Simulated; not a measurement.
**Cr: a changed input and its effect**

System: Cr (P6₃/mmc, 2 atoms in the cell).
Method of run A: DFT, PBEsol, plane waves (420 eV) with PAW, scalar-relativistic, spin-polarised.

Text and figures count atoms from 1; the logs count them from 0 in places.

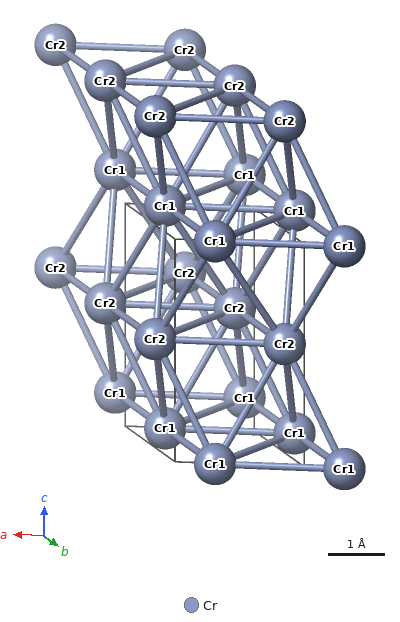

**Figure 1.** The structure as given in the input (ball-and-stick view of the cell of the calculation, repeated 2 × 3 × 2, seen at an oblique angle; atoms are numbered from 1 in the order of the input).

Input file, run A:
```yaml
crystal:
  lattice:
    - [2.3543909928, 0.0, 0.0]
    - [-1.1771954964, 2.0389624102, 0.0]
    - [0.0, 0.0, 4.211019885]
  atoms:
    - { symbol: Cr, position: [0.3333333333, 0.6666666667, 0.25], spin: 1.5 }
    - { symbol: Cr, position: [0.6666666667, 0.3333333333, 0.75], spin: 1.5 }
hamiltonian:
  xc: pbesol
  pseudopotentials:
    kind: paw
    paw:
      Cr: "pseudopotentials/Cr.paw"
basis:
  ecutwfc: 420
  fft_grid_basis: typed
kpoints:
  mp_grid: { grid: [16, 16, 8], shift: [0, 0, 0] }
magnetization:
  spin_polarized: true
scf:
  occupations: { method: fermi_dirac, width: 0.05 }
  lower_state_search: "off"
output:
  stress: true
```

Hardware: 2 threads of an x86-64 CPU, shared host.

Output, shortened to warnings, some set-up lines, iterations and results (run A):
```
Warning: [file] the record states the generating functional pbe (its physics header spells it `PBE`), which answers neither for hamiltonian.xc's functional nor for the pbesol family's — results may be inconsistent (PPs are generated against a specific XC)
WARN: the starting moments were not kept: the SCF closed with an absolute magnetisation of 4.3e-6 μB, where they sum to 3 μB in size (2 sites). That is at most 0.1 of that sum. Measured as dr2_m measures the in/out step, that magnetisation stands 6.8e-12 eV from none, at or under the dr2_threshold of 1.0e-7 eV: it is no larger than a step whose dr2_m would equal this threshold. The system may …
Basis set: ecut = 420 eV, 387 PW (Γ)
Symmetry: 24 space group operations
k-points: 150 of 2048
Initial density: superposition of atomic densities (chi_scale 0.1, normalization cell)
[...]
SCF iter   1: F=—  HF=-6699.421220 eV  |F-HF|=—  |Δ(HF+E_count)|=         —  Δρ=2.21e-1 (↑2.21e-1 ↓5.98e-2)  dr2=8.91e0  dr2_m=2.18e0  M=1.180 μB ∫|m|=1.180 μB  β_m=0.30  …
SCF iter   2: F=—  HF=-6697.712394 eV  |F-HF|=—  |Δ(HF+E_count)|=    1.71e0  Δρ=1.36e-1 (↑1.36e-1 ↓4.65e-2)  dr2=2.75e0  dr2_m=1.12e0  M=1.107 μB ∫|m|=1.107 μB  β_m=0.30  …
SCF iter   3: F=—  HF=-6697.045492 eV  |F-HF|=—  |Δ(HF+E_count)|=   6.67e-1  Δρ=5.90e-2 (↑5.08e-2 ↓5.90e-2)  dr2=6.53e-2  dr2_m=5.13e-1  M=1.105 μB ∫|m|=1.105 μB  β_m=0.30  …
SCF iter   4: F=—  HF=-6697.062196 eV  |F-HF|=—  |Δ(HF+E_count)|=   1.67e-2  Δρ=4.89e-2 (↑4.89e-2 ↓4.24e-2)  dr2=9.76e-3  dr2_m=3.86e-1  M=0.935 μB ∫|m|=0.935 μB  β_m=0.30  …
SCF iter   5: F=—  HF=-6697.105500 eV  |F-HF|=—  |Δ(HF+E_count)|=   4.33e-2  Δρ=3.90e-2 (↑3.72e-2 ↓3.90e-2)  dr2=5.88e-4  dr2_m=2.69e-1  M=0.810 μB ∫|m|=0.810 μB  β_m=0.30  …
[... 8 lines ...]
SCF iter  14: F=—  HF=-6697.225351 eV  |F-HF|=—  |Δ(HF+E_count)|=   1.60e-6  Δρ=8.71e-5 (↑4.88e-5 ↓8.71e-5)  dr2=1.51e-6  dr2_m=4.13e-7  M=0.000 μB ∫|m|=0.000 μB  β_m=0.69  …
SCF iter  15: F=-6697.225350 eV  HF=-6697.225350 eV  |F-HF|=1.98e-9  |Δ(HF+E_count)|=   2.03e-7  Δρ=1.61e-5 (↑1.39e-5 ↓1.61e-5)  dr2=3.43e-8  dr2_m=3.08e-8  M=0.000 μB …
SCF iter  16: F=-6697.225350 eV  HF=-6697.225350 eV  |F-HF|=4.41e-10  |Δ(HF+E_count)|=   2.91e-8  Δρ=2.23e-6 (↑2.23e-6 ↓2.02e-6)  dr2=8.55e-10  dr2_m=5.13e-10  M=0.000 μB …
SCF iter  17: F=-6697.225350 eV  HF=-6697.225350 eV  |F-HF|=1.18e-11  |Δ(HF+E_count)|=  3.27e-10  Δρ=2.76e-7 (↑1.93e-7 ↓2.76e-7)  dr2=2.06e-12  dr2_m=9.64e-12  M=-0.000 μB …
SCF 1 converged in 17 iterations: F = -6697.225350 eV  dr2 = 2.06e-12
SCF converged after 17 iterations
Magnetization: -0.0000 μB (14.0000 up, 14.0000 down)
Absolute magnetization: 0.0000 μB (∫|ρ↑−ρ↓|, with the PAW one-centre terms)
Spin contamination: 0.0000 ħ² per cell (⟨S²⟩ above its minimum at these occupations)
Per-site moments (μB) at R_I (Å): [(-1.5856984500008062e-6, 0.9711862845285556), (-1.5856984499839437e-6, 0.9711862845285556)]
Free energy (F): -6697.225350 eV
Harris-Foulkes:  -6697.225350 eV  (|F-HF|=1.18e-11)
Internal energy: -6697.202581 eV  (E = F + TS)
E sigma→0 (E₀):  -6697.213966 eV
Entropy (-TS):   -0.022769 eV (-11.385 meV/atom)
Fermi energy:    22.294323 eV
--- Per-component energies (eV) ---
  E_band       = -200.448480
  E_kinetic    = 697.817436
  E_local      = -2132.933876  (includes V_loc(G=0)·N_el)
  E_nonlocal   = 165.074037
  E_hartree    = 957.272875
  E_xc         = -281.398111
  E_vxc        = -360.764698  (∫ρ·V_xc dr)
  E_paw        = -2338.001799  (= ΣΔE_a)
  E_vpaw       = -484.187909  (= ΣTr[D̂ρ^β])
  E_aug_tail   = 0.000740  (compensation charges beyond the density's cutoff)
  E_ewald      = -3765.353882
  E_core_change = 0.319999  (= ΣΔE_core)
  E_smearing   = -0.022769  (= −TS)
  E_closure    = 0.000000  (closes the sum)
  Σ components = -6697.225350   (vs F -6697.225350, Δ=0.00e0)
--- Stress (GPa, compression-positive) ---
       44.276680       0.000000       0.000000
        0.000000      44.276680       0.000000
        0.000000       0.000000      39.352880
  P = ⅓ Tr σ = 42.6354 GPa (426.354 kbar)
```

The input of run B differs as follows (lines with − go, lines with + come):
```diff
-    - [2.3543909928, 0.0, 0.0]
-    - [-1.1771954964, 2.0389624102, 0.0]
-    - [0.0, 0.0, 4.211019885]
+    - [2.3895363384, 0.0, 0.0]
+    - [-1.1947681692, 2.0693991723, 0.0]
+    - [0.0, 0.0, 4.2738801956]
```

How does run B compare with run A?

With the same functional and potentials, run B lies 96.8 meV per atom lower. The pressure goes from 42.64 to 25.44 GPa. The volume per atom goes from 10.11 to 10.57 Å³. The cell is scaled evenly with the atoms at fixed fractional positions, so −ΔP/Δ ln V estimates the bulk modulus midway between the two volumes: about 390 GPa. The SCF takes 18 iterations against 17.

Output, shortened to warnings, some set-up lines, iterations and results (run B):
```
Warning: [file] the record states the generating functional pbe (its physics header spells it `PBE`), which answers neither for hamiltonian.xc's functional nor for the pbesol family's — results may be inconsistent (PPs are generated against a specific XC)
WARN: the starting moments were not kept: the SCF closed with an absolute magnetisation of 6.0e-6 μB, where they sum to 3 μB in size (2 sites). That is at most 0.1 of that sum. Measured as dr2_m measures the in/out step, that magnetisation stands 1.5e-11 eV from none, at or under the dr2_threshold of 1.0e-7 eV: it is no larger than a step whose dr2_m would equal this threshold. The system may …
Basis set: ecut = 420 eV, 387 PW (Γ)
Symmetry: 24 space group operations
k-points: 150 of 2048
Initial density: superposition of atomic densities (chi_scale 0.1, normalization cell)
[...]
SCF iter   1: F=—  HF=-6699.825274 eV  |F-HF|=—  |Δ(HF+E_count)|=         —  Δρ=2.20e-1 (↑2.20e-1 ↓5.90e-2)  dr2=9.76e0  dr2_m=2.15e0  M=1.195 μB ∫|m|=1.195 μB  β_m=0.30  …
SCF iter   2: F=—  HF=-6697.951122 eV  |F-HF|=—  |Δ(HF+E_count)|=    1.87e0  Δρ=1.32e-1 (↑1.32e-1 ↓4.40e-2)  dr2=2.90e0  dr2_m=1.07e0  M=1.150 μB ∫|m|=1.150 μB  β_m=0.30  …
SCF iter   3: F=—  HF=-6697.253284 eV  |F-HF|=—  |Δ(HF+E_count)|=   6.98e-1  Δρ=5.61e-2 (↑4.77e-2 ↓5.61e-2)  dr2=7.09e-2  dr2_m=4.74e-1  M=1.161 μB ∫|m|=1.161 μB  β_m=0.30  …
SCF iter   4: F=—  HF=-6697.260368 eV  |F-HF|=—  |Δ(HF+E_count)|=   7.08e-3  Δρ=4.69e-2 (↑4.69e-2 ↓3.99e-2)  dr2=1.13e-2  dr2_m=3.63e-1  M=0.988 μB ∫|m|=0.989 μB  β_m=0.30  …
SCF iter   5: F=—  HF=-6697.300026 eV  |F-HF|=—  |Δ(HF+E_count)|=   3.97e-2  Δρ=3.71e-2 (↑3.54e-2 ↓3.71e-2)  dr2=6.14e-4  dr2_m=2.54e-1  M=0.867 μB ∫|m|=0.867 μB  β_m=0.30  …
[... 9 lines ...]
SCF iter  15: F=-6697.418859 eV  HF=-6697.418859 eV  |F-HF|=2.25e-8  |Δ(HF+E_count)|=   4.32e-7  Δρ=1.59e-5 (↑1.23e-5 ↓1.59e-5)  dr2=1.57e-8  dr2_m=3.41e-8  M=0.000 μB …
SCF iter  16: F=-6697.418859 eV  HF=-6697.418859 eV  |F-HF|=3.93e-10  |Δ(HF+E_count)|=   4.11e-8  Δρ=4.06e-6 (↑4.06e-6 ↓1.76e-6)  dr2=1.45e-9  dr2_m=1.38e-9  M=0.000 μB …
SCF iter  17: F=-6697.418859 eV  HF=-6697.418859 eV  |F-HF|=4.00e-11  |Δ(HF+E_count)|=  9.20e-10  Δρ=8.23e-7 (↑4.51e-7 ↓8.23e-7)  dr2=8.12e-11  dr2_m=4.56e-11  M=0.000 μB …
SCF iter  18: F=-6697.418859 eV  HF=-6697.418859 eV  |F-HF|=7.28e-12  |Δ(HF+E_count)|=    0.00e0  Δρ=2.08e-7 (↑2.08e-7 ↓1.74e-7)  dr2=8.85e-13  dr2_m=6.75e-12  M=-0.000 μB …
SCF 1 converged in 18 iterations: F = -6697.418859 eV  dr2 = 8.85e-13
SCF converged after 18 iterations
Magnetization: -0.0000 μB (14.0000 up, 14.0000 down)
Absolute magnetization: 0.0000 μB (∫|ρ↑−ρ↓|, with the PAW one-centre terms)
Spin contamination: 0.0000 ħ² per cell (⟨S²⟩ above its minimum at these occupations)
Per-site moments (μB) at R_I (Å): [(-2.633953843089601e-6, 0.9856837395851298), (-2.6339538431810034e-6, 0.9856837395851298)]
Free energy (F): -6697.418859 eV
Harris-Foulkes:  -6697.418859 eV  (|F-HF|=7.28e-12)
Internal energy: -6697.394789 eV  (E = F + TS)
E sigma→0 (E₀):  -6697.406824 eV
Entropy (-TS):   -0.024069 eV (-12.035 meV/atom)
Fermi energy:    21.191803 eV
--- Per-component energies (eV) ---
  E_band       = -230.237546
  E_kinetic    = 694.524527
  E_local      = -2210.645822  (includes V_loc(G=0)·N_el)
  E_nonlocal   = 163.703903
  E_hartree    = 981.927084
  E_xc         = -280.407261
  E_vxc        = -359.434131  (∫ρ·V_xc dr)
  E_paw        = -2336.844917  (= ΣΔE_a)
  E_vpaw       = -482.240884  (= ΣTr[D̂ρ^β])
  E_aug_tail   = 0.000683  (compensation charges beyond the density's cutoff)
  E_ewald      = -3709.972986
  E_core_change = 0.319999  (= ΣΔE_core)
  E_smearing   = -0.024069  (= −TS)
  E_closure    = 0.000000  (closes the sum)
  Σ components = -6697.418859   (vs F -6697.418859, Δ=0.00e0)
--- Stress (GPa, compression-positive) ---
       26.502724      -0.000000       0.000000
       -0.000000      26.502724       0.000000
        0.000000       0.000000      23.309733
  P = ⅓ Tr σ = 25.4384 GPa (254.384 kbar)
```

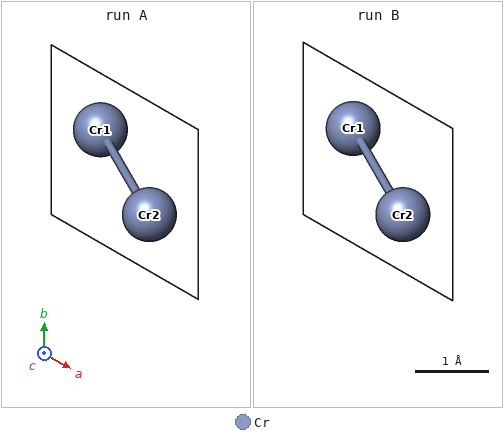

**Figure 2.** The two input geometries at one scale (ball-and-stick view of the cell of the calculation, along the c axis). No atom moves by more than 0.005 Å relative to the cell. The volume changes by +4.5 %, with a = b 2.354 → 2.390 Å (+1.5 %), c 4.211 → 4.274 Å (+1.5 %). Among the contacts that change: Cr1–Cr2 2.506 → 2.544 Å, Cr1–Cr1 2.354 → 2.390 Å.

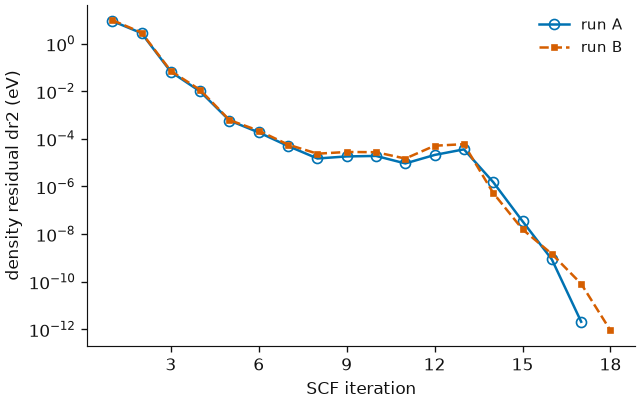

**Figure 3.** Convergence of the two runs: density residual dr2 against the SCF iteration. Run A takes 17 iterations in all, and run B takes 18.

The two runs side by side:

| quantity | run A | run B |
| --- | --- | --- |
| outcome | converged | converged |
| free energy per atom (eV) | −3348.6127 | −3348.7094 |
| energy per atom, smearing taken to zero (eV) | −3348.6070 | −3348.7034 |
| net moment of the cell (μB) | 0.00 | 0.00 |
| absolute moment of the cell (μB) | 0.00 | 0.00 |
| pressure (GPa) | 42.64 | 25.44 |
| volume per atom (Å³) | 10.11 | 10.57 |
| SCF iterations | 17 | 18 |
| irreducible k-points | 150 | 150 |
| plane waves at Γ | 387 | 387 |
| wall time (shared host) | 4.6 s | 5 s |

For both runs: Warnings: the PAW datasets were made with another functional; starting moments were lost or changed. For run A: The cell is under a pressure of 43 GPa at this level, so it is not at its volume of zero pressure. For run B: The cell is under a pressure of 25 GPa at this level, so it is not at its volume of zero pressure.
